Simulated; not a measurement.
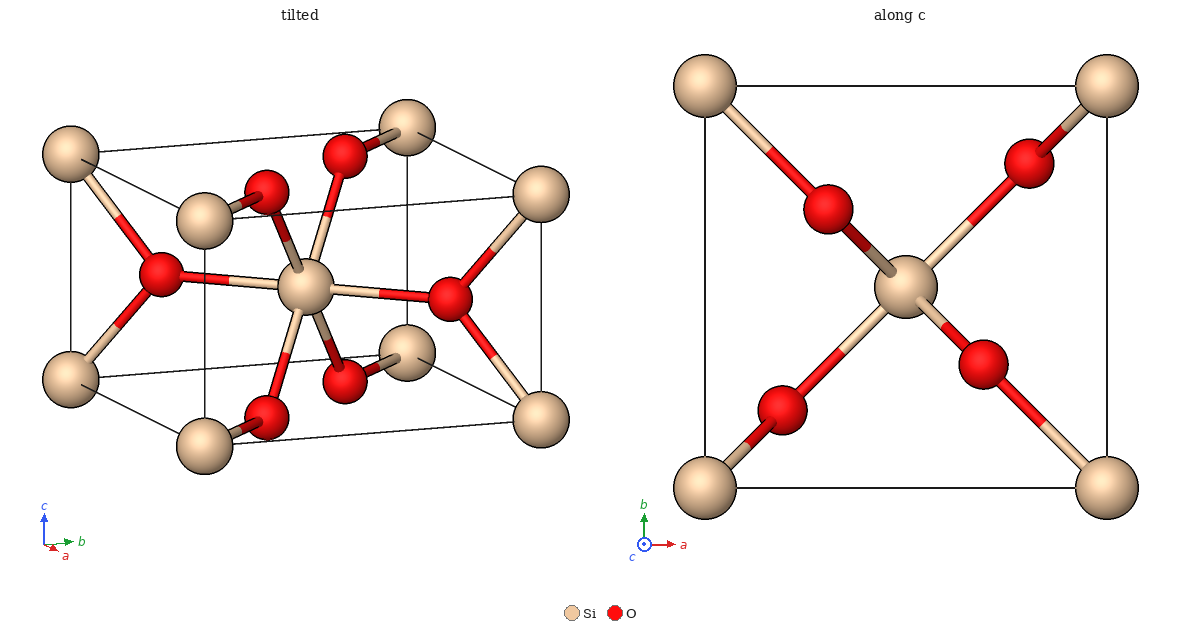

Shown here is a ball-and-stick view of the crystal, taken slightly off an axis and along the c axis. One conventional unit cell is framed, with atoms on its boundary repeated. Cell: a = 4.24 Å, b = 4.24 Å, c = 2.69 Å, α = 90.00°, β = 90.00°, γ = 90.00°.

The structure comes from a structure based on an entry of the Crystallography Open Database. Earlier steps of the study may have refined or changed the cell and positions. It was run through an electronic-structure code as a DFT input.

Question: Characterise what is shown.

Answer: Its composition is SiO2. The symmetry is that of P4_2/mnm (No. 136), on a primitive tetragonal lattice. Structure type: rutile. Atoms per cell: 6 (2 Si, 4 O). The coordination shell of Si holds six O in a distorted octahedral arrangement at about 1.8 Å. The neighbours of O are three Si at about 1.8 Å. The bonds build a three-dimensional framework.

The calculation used DFT PBE, scalar-relativistic, plane waves, PAW, with a plane-wave cutoff of 420 eV, k-grid 6×6×8, Gaussian smearing of 0.02 eV, no spin polarisation.

Question: Is the electronic structure metallic or gapped?

Answer: An insulator at this level, with a gap of 5.04 eV, direct.

Question: What are the atomic charges by Bader's partition?

Answer: Si +3.27 e; O -1.63 e.

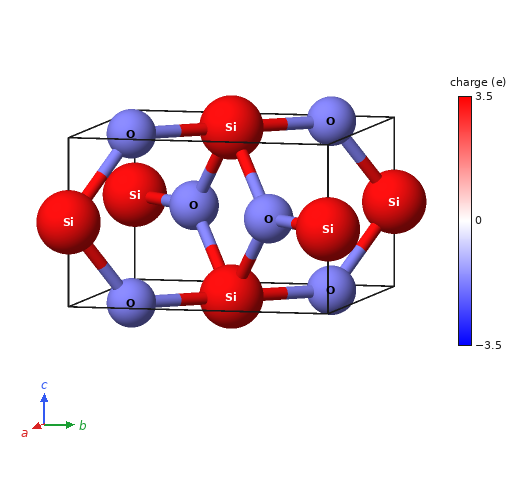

The atoms coloured by those charges. The run's cell of 6 atoms is drawn, so axes and origin can differ from the first picture.

Question: Does this geometry sit at a stationary point of the energy?

Answer: Yes. All forces vanish to within 0.01 eV/Å. The pressure is 0.0 GPa, close to zero.

Cost: the PBE single point behind this (6 atoms in its input) took 60 s on one thread of Intel Xeon Platinum 8375C (Ice Lake), with a peak memory of 0.4 GiB. Launch command: `dft run input.yaml --threads 1 --pin off --max-ram 2048MiB --backend cpu --events-out ev --progress --plain --runs-dir out`. The host was shared with other jobs. The program was a development build.
